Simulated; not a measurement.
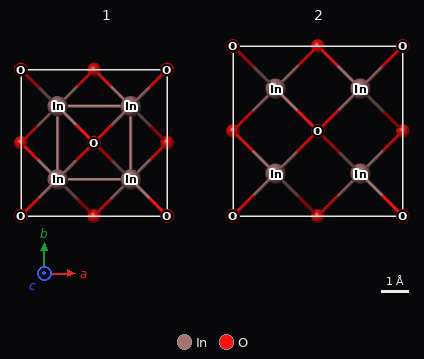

Two geometries of solid In2O (a generated structure, set up in Fm-3m) (coarse preliminary run), drawn at one scale. One is the start of a relaxation, the other its converged end. The picture is a ball-and-stick view of the conventional cell (4 times the calculation's cell), seen along the c axis. Lengths and directions refer to the drawn axes.

Method: DFT PBE, scalar-relativistic, plane waves, PAW. (plane-wave cutoff 420 eV; k-point mesh 6 × 6 × 6; occupations gaussian; smearing width 0.1 eV; no spin polarisation; cell and atoms relaxed; force threshold 0.05 eV/Å; at most 80 steps)

Which geometry has the lower energy?

Structure 2 is the relaxed one. The atoms keep their places relative to the cell (all moves are under 0.005 Å). The volume changes by +56.4 %, with a = b = c 5.523 → 6.411 Å (+16.1 %). Some distances before and after: In–In 2.762 → 3.205 Å, In–O 2.392 → 2.776 Å. The space group stays Fm-3m (No. 225). After 6 accepted moves (8 points after the start) the energy has fallen by 2.692 eV per cell of the calculation. All forces vanish by symmetry, so only the cell relaxes. Pressure: 55.47 GPa at the start and 0.00 GPa at the end. The SCF was repeated twice at an unchanged geometry on a basis and grid sized afresh for the cell, which shifted the energy by 0.197 eV per cell of the calculation at most. The run took 6.2 s on 2 threads of Arm Neoverse V2 (shared host), peak memory 0.33 GiB.
